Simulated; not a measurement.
## Geometry relaxation of Zn

The run: geometry relaxation of Zn (Fm-3m, 4 atoms in the cell). Method and program: DFT PBE, scalar-relativistic, plane waves, PAW, no spin polarisation.

The structure was made by a generator, so it may or may not be a known phase.

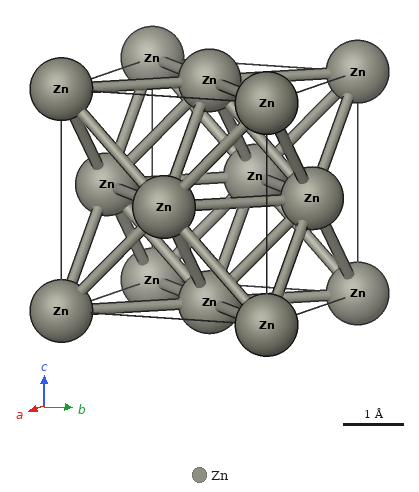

*The structure as given in the input (ball-and-stick view of the cell of the calculation, seen slightly off an axis). An atom can appear more than once, as a periodic image.*

Near neighbours in the periodic cell (some may lie outside the picture): Zn has 12 Zn at 2.66 Å.

Input:
```yaml
crystal:
  lattice:
    - [3.7648304734, 0.0, 0.0]
    - [0.0, 3.7648304734, 0.0]
    - [0.0, 0.0, 3.7648304734]
  atoms:
    - { symbol: Zn, position: [-1.43069e-05, -1.43069e-05, -1.43069e-05] }
    - { symbol: Zn, position: [0.5000143069, 1.0000143069, 0.4999856931] }
    - { symbol: Zn, position: [0.4999856931, 0.5000143069, 1.0000143069] }
    - { symbol: Zn, position: [1.0000143069, 0.4999856931, 0.5000143069] }
basis:
  ecutwfc: 420
kpoints:
  mp_grid: { grid: [12, 12, 12] }
hamiltonian:
  xc: pbe
scf:
  occupations: { method: gaussian, width: 0.1 }
output:
  forces: true
  stress: true
  eigenvalues: true
  write_density: true
  write_potential: true
  elf: true
  volumetric_format: npy
relax:
  adjacent_minimum: "off"
  f_tol: 0.01
  max_steps: 30
```

Run on 1 thread of Intel Xeon @ 2.50GHz (Skylake/Cascade Lake), 189 GiB of memory available, shared host.

Command:
```bash
dft run input.yaml --threads 1 --pin off --max-ram 2560MiB --backend cpu --events-out ev --progress --plain --runs-dir out
```

Output:
```
Warning: output.stress: scf.convergence.dr2_threshold = 1e-7 eV (the SCF's general default) is looser than the 4e-10 eV advised for a printed stress (1e-10 eV for each atom of the cell: 4). What an SCF threshold leaves in a stress goes as its square root, and in the free energy as the threshold itself, and one threshold admits the most on a small cell: of the crystals measured, under no hybrid functional and no lock of the moments, on runs that ended without the residual-converged pass, on stresses that held no estimate of that error, the worst erred by over 100 MPa in a component at 1e-7 eV an atom and by under 5 at 1e-10. Every solve of this run answers to scf.convergence.dr2_threshold, and the tensor of one is reported: a single SCF on the reported geometry and on this run's grids (its basis.xc_grid and basis.ecutrho_ratio typed), with scf.convergence.dr2_threshold at 4e-10 eV or tighter, prints it and tightens no other solve. Else set scf.convergence.dr2_threshold to 4e-10 eV or tighter. The threshold is an SCF's pass mark: one that does not reach it within its budget of iterations ends unconverged, or closes short of it on a stop that the run arms, and scf.convergence.dr2_threshold's page says what that costs each kind of run
Engine: dft, x86_64-unknown-linux-gnu
Pseudopotentials: kind: paw
Pseudopotential: Zn, paw, valence charge 12, recommended cutoff 420 eV (normal), Zn.paw
Functional definition: PBE
  parameter kappa = 0.804
  parameter beta = 0.06672455060314922
  exchange = pbe_x(kappa = kappa, mu = beta*pi^2/3)
  correlation = pbe_c(beta = beta)
Crystal: 4 atoms, lattice volume = 53.363 Å³
Basis set: ecut = 420 eV, 1021 PW (Γ), exchange–correlation on 54×54×54 points (8 copies of the dense FFT grid, shifted against one another)
Bands: 29, of which v1, the nominal top of the filled ones, is band 24 counted from 1 (23 counted from 0)
Symmetry: 12 space group operations
Space group: P213 (ITA 198), of the structure as read, at distance tolerance 3.8e-5 Å
k-points: 119 of 1728 (time reversal used)
Non-local potential: Zn, projectors of the file, l = 0: 2, l = 1: 2, l = 2: 3, l = 3: 1
PAW form: soft (Blöchl's): semilocal exchange-correlation on the pseudo side does not see the compensation charge
PAW one-centre angular grid: Zn, 590 points (default); XC on 64 Gauss nodes
Initial density: superposition of atomic densities (neutral atoms: chi_scale 0, normalization atom), corrected by the library's trained network
Initial wavefunctions: pseudopotential atomic-orbital guess
Functional: x = pbe(κ = 0.804, μ = 0.2195149727645171), c = pbe(β = 0.06672455060314922)
SCF iter   1: F=—  HF=-13275.787284 eV  |F-HF|=—  |Δ(HF+E_count)|=         —  Δρ=8.30e-4  dr2=1.18e-4  ethr=1.77e-3  ⟨swp⟩=5.9  Hψ=14010  notcnv=0
preconditioner: auto → Kerker (q_TF=auto, 2.681 Å⁻¹)  [metal: Δε(μ)=0.051 eV  Ē_g=11.601 eV  σ=0.100 eV  W_gap=0.27  n_scr=18 (ndim 8)  ℏωp=35.2 eV  f_vac=0.000  D(μ)=0.92/eV (n_scr^D=6)]
SCF iter   2: F=—  HF=-13275.788469 eV  |F-HF|=—  |Δ(HF+E_count)|=   1.18e-3  Δρ=4.02e-4  dr2=2.33e-5  ethr=2.45e-7  ⟨swp⟩=3.1  Hψ=9110  notcnv=0
SCF iter   3: F=—  HF=-13275.788495 eV  |F-HF|=—  |Δ(HF+E_count)|=   2.62e-5  Δρ=2.66e-4  dr2=9.95e-6  ethr=4.85e-8  ⟨swp⟩=2.0  Hψ=6152  notcnv=0
iter 4 did not close the SCF: its close was put off for the readings that it lacked (scf_convergence_deferred on its scf_iter line)
SCF iter   4: F=-13275.788526 eV  HF=-13275.788526 eV  |F-HF|=2.02e-7  |Δ(HF+E_count)|=   3.12e-5  Δρ=7.03e-5  dr2=1.10e-6  ethr=2.07e-8  ⟨swp⟩=2.2  Hψ=5931  notcnv=0
iter 5 did not close the SCF: its close was put off for the readings that it lacked (scf_convergence_deferred on its scf_iter line)
SCF iter   5: F=-13275.788527 eV  HF=-13275.788527 eV  |F-HF|=1.73e-8  |Δ(HF+E_count)|=   7.99e-7  Δρ=7.86e-6  dr2=1.25e-8  ethr=2.29e-9  ⟨swp⟩=2.0  Hψ=6189  notcnv=0
SCF iter   6: F=-13275.788527 eV  HF=-13275.788527 eV  |F-HF|=2.18e-11  |Δ(HF+E_count)|=   1.87e-8  Δρ=2.03e-6  dr2=1.05e-9  ethr=2.60e-11  ⟨swp⟩=7.5  Hψ=23993  notcnv=0
SCF 1 converged in 6 iterations: F = -13275.788527 eV  dr2 = 1.05e-9
  greatest PAW one-centre occupation: 0.981 electrons in one spin orbital (limit 2), on the Zn atom at site 1 (counted from 0), in its partial waves of l = 2
relax step   1: F+E_penalty+E_count = -13275.78852674 eV  Δ(F+E_penalty+E_count) = +0.000e0 eV  max|allowed force component| = 2.439e-4 eV/Å  Δτ_max = 0.0000 Å  (6 SCF iters, dr2 threshold 2.50e-6 eV, accepted)
Initial density: handed on by an earlier stage of this run
Initial wavefunctions: those handed on with the density
iter 1 solved again at ethr=2.18e-12 eV; its pass at ethr=3.10e-3 eV (dr2=1.05e-9 eV) is discarded
SCF iter   1: F=—  HF=-13275.788527 eV  |F-HF|=—  |Δ(HF+E_count)|=         —  Δρ=2.03e-6  dr2=1.05e-9  ethr=2.18e-12  ⟨swp⟩=1.0  Hψ=9863  notcnv=0
preconditioner: auto → Kerker (q_TF=auto, 2.681 Å⁻¹)  [metal: Δε(μ)=0.051 eV  Ē_g=11.599 eV  σ=0.100 eV  W_gap=0.27  n_scr=18 (ndim 8)  ℏωp=35.2 eV  f_vac=0.000  D(μ)=0.92/eV (n_scr^D=6)]
SCF iter   2: F=-13275.788527 eV  HF=-13275.788527 eV  |F-HF|=1.09e-10  |Δ(HF+E_count)|=   9.24e-8  Δρ=1.34e-6  dr2=6.13e-10  ethr=2.18e-12  ⟨swp⟩=6.7  Hψ=19433  notcnv=0
SCF 2 converged in 2 iterations: F = -13275.788527 eV  dr2 = 6.13e-10
  greatest PAW one-centre occupation: 0.981 electrons in one spin orbital (limit 2), on the Zn atom at site 0 (counted from 0), in its partial waves of l = 2
relax step   2: F+E_penalty+E_count = -13275.78852674 eV  Δ(F+E_penalty+E_count) = -3.656e-10 eV  max|allowed force component| = 2.439e-4 eV/Å  Δτ_max = 0.0000 Å  (2 SCF iters, accepted)
```

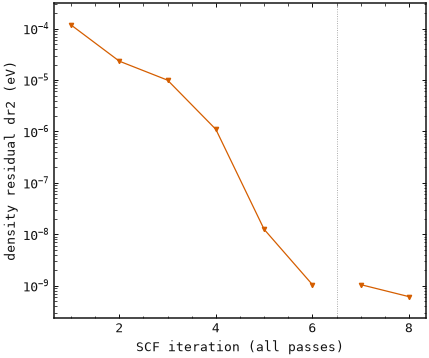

*Convergence of the self-consistent field: density residual dr2 against the SCF iteration. The dotted lines part the SCF passes of the relaxation: geometry steps, rejected trials and re-solves on a re-selected basis.*

The passes take 6 and 2 iterations.

```
SCF converged after 2 iterations
Free energy (F): -13275.788527 eV
Harris-Foulkes:  -13275.788527 eV  (|F-HF|=1.09e-10)
Internal energy: -13275.783925 eV  (E = F + TS)
E sigma→0 (E₀):  -13275.786226 eV
Entropy (-TS):   -0.004601 eV (-1.150 meV/atom)
Fermi energy:    13.129167 eV
--- Per-component energies (eV) ---
  E_band       = 280.643792
  E_kinetic    = 529.411075
  E_local      = -5775.362088  (includes V_loc(G=0)·N_el)
  E_nonlocal   = 2438.946032
  E_hartree    = 2431.388356
  E_xc         = -554.894507
  E_vxc        = -215.910322  (∫ρ·V_xc dr)
  E_paw        = -7294.878674  (= ΣΔE_a)
  E_vpaw       = -1559.217518  (= ΣTr[D̂ρ^β])
  E_aug_tail   = -0.001551  (compensation charges beyond the density's cutoff)
  E_ewald      = -5050.392570
  E_smearing   = -0.004601  (= −TS)
  E_closure    = 0.000000  (closes the sum)
  Σ components = -13275.788527   (vs F -13275.788527, Δ=0.00e0)
--- Forces (eV/Å), atoms counted from 1 ---
  atom   1  Zn     0.00024386     0.00024386     0.00024386
  atom   2  Zn    -0.00024386    -0.00024386     0.00024386
  atom   3  Zn     0.00024386    -0.00024386    -0.00024386
  atom   4  Zn    -0.00024386     0.00024386    -0.00024386
  max |Σ_I F_I| component: 2.71e-20 eV/Å
--- Stress (GPa, compression-positive) ---
       12.239779      -0.000000       0.000000
       -0.000000      12.239779      -0.000000
        0.000000       0.000000      12.239779
  P = ⅓ Tr σ = 12.2398 GPa (122.398 kbar)
--- Band table (eV; the first three rows and the last of 119) ---
  k-point 0: bands = ["1.6662", "4.2214", "4.2214", "4.2214", "4.3484", "4.3484", "4.3484", "5.1375", "5.1375", "5.1375", "5.6229", "5.6229", "5.9632", "5.9632", "5.9632", "6.0697", "6.0697", "6.0697", "6.0697", "6.0697", "6.0697", "11.7515", "11.7515", "11.7515", "15.3385", "15.3385", "15.3385", "22.1358", "22.1358"]
  k-point 1: bands = ["1.7428", "4.2344", "4.2451", "4.2451", "4.3616", "4.3661", "4.3661", "5.1238", "5.1505", "5.1505", "5.6104", "5.6286", "5.9473", "5.9473", "5.9573", "6.0160", "6.0160", "6.0502", "6.0502", "6.0697", "6.0697", "11.0481", "11.8785", "11.8785", "15.3831", "15.3831", "16.1835", "21.5292", "21.5292"]
  k-point 2: bands = ["1.9710", "4.2701", "4.3127", "4.3127", "4.4003", "4.4193", "4.4193", "5.0837", "5.1892", "5.1892", "5.5753", "5.6454", "5.8693", "5.8693", "5.9012", "5.9012", "5.9401", "5.9940", "5.9940", "6.0698", "6.0698", "9.7465", "12.2446", "12.2446", "15.5191", "15.5191", "17.9131", "20.3235", "20.3235"]
  k-point 118: bands = ["4.1598", "4.1598", "4.1598", "4.1598", "5.1288", "5.1288", "5.1288", "5.1288", "5.1288", "5.1288", "5.1288", "5.1288", "5.9797", "5.9797", "5.9797", "5.9797", "5.9797", "5.9797", "5.9797", "5.9797", "9.6215", "9.6215", "9.6215", "9.6215", "11.9671", "11.9671", "11.9671", "11.9671", "29.8295"]
--- Relaxed structure (2 steps of the walk, 2 accepted, 0 SCFs on fresh bases) ---
  F+E_penalty+E_count = -13275.78852674 eV   max|allowed force component| = 2.439e-4 eV/Å
  atoms:
    - { symbol: Zn, position: [-1.4306900000000002e-5, -1.4306900000000002e-5, -1.4306900000000002e-5] }
    - { symbol: Zn, position: [0.5000143069, 1.0000143069, 0.4999856931000001] }
    - { symbol: Zn, position: [0.4999856931000001, 0.5000143069, 1.0000143069] }
    - { symbol: Zn, position: [1.0000143069, 0.4999856931000001, 0.5000143069] }
```

Trajectory as extended XYZ (Å, eV, eV/Å), 2 frames, from step=1 to step=2:
```
4
Lattice="3.7648 0.0000 0.0000 0.0000 3.7648 0.0000 0.0000 0.0000 3.7648" Properties=species:S:1:pos:R:3:forces:R:3 step=1 energy=-13275.78853
Zn   -0.0001   -0.0001   -0.0001    0.0002   0.0002   0.0002
Zn    1.8825    3.7649    1.8824   -0.0002  -0.0002   0.0002
Zn    1.8824    1.8825    3.7649    0.0002  -0.0002  -0.0002
Zn    3.7649    1.8824    1.8825   -0.0002   0.0002  -0.0002
4
Lattice="3.7648 0.0000 0.0000 0.0000 3.7648 0.0000 0.0000 0.0000 3.7648" Properties=species:S:1:pos:R:3:forces:R:3 step=2 energy=-13275.78853
Zn   -0.0001   -0.0001   -0.0001    0.0002   0.0002   0.0002
Zn    1.8825    3.7649    1.8824   -0.0002  -0.0002   0.0002
Zn    1.8824    1.8825    3.7649    0.0002  -0.0002  -0.0002
Zn    3.7649    1.8824    1.8825   -0.0002   0.0002  -0.0002
```

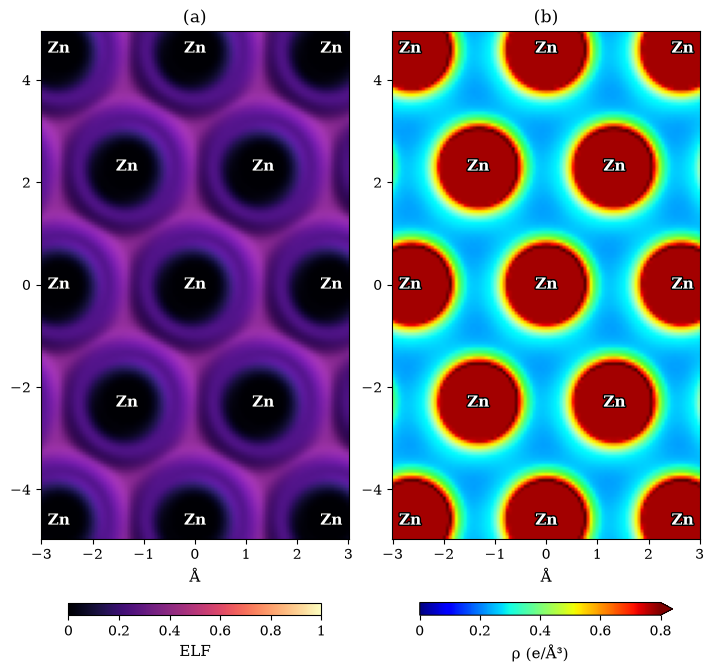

*(a) electron localisation function; (b) valence charge density (pseudo) on the (111) plane of the conventional cell.*

The section cuts through Zn sites. Zn–Zn (2.66 Å): ρ at the midpoint is about 0.24 e/Å³; the ELF is about 0.30 at the midpoint; no shared electron pair. Away from the nuclei the density in this plane falls to 0.2 e/Å³ at its lowest. The fields are those of the smooth PAW valence density.

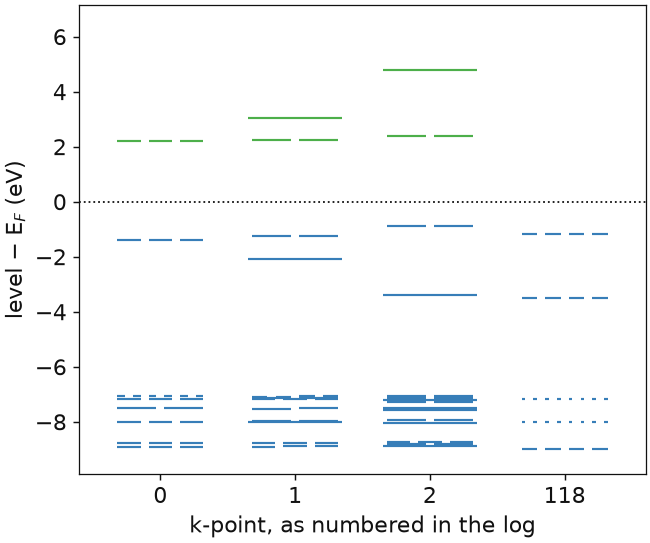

*Kohn–Sham levels near the Fermi level (dotted) at the few k-points that the log prints; levels within 0.02 eV of each other stand side by side.*

The system is metallic on the full mesh.

Key numbers:

| quantity | value |
| --- | --- |
| outcome | converged |
| space group (tolerance 0.01 Å) | Fm-3m (225) |
| electrons treated | 48 |
| free energy | −13275.7885 eV |
| Fermi energy | 13.129 eV |
| gap on the k-point mesh | none (metallic) |
| pressure | 12.24 GPa |
| final volume | 53.36 Å³ |
| largest force (length of the vector) at the end | under 0.001 eV/Å |
| final cell | a = 3.765 Å, b = 3.765 Å, c = 3.765 Å, α = 90.00°, β = 90.00°, γ = 90.00° |
| wall time | 61 s |
| peak memory | 0.44 GiB |

Remarks:

Warnings of the run: the SCF threshold is looser than advised for the printed stress. The cell is under a pressure of 12.2 GPa at this level, so it is not at its volume of zero pressure.
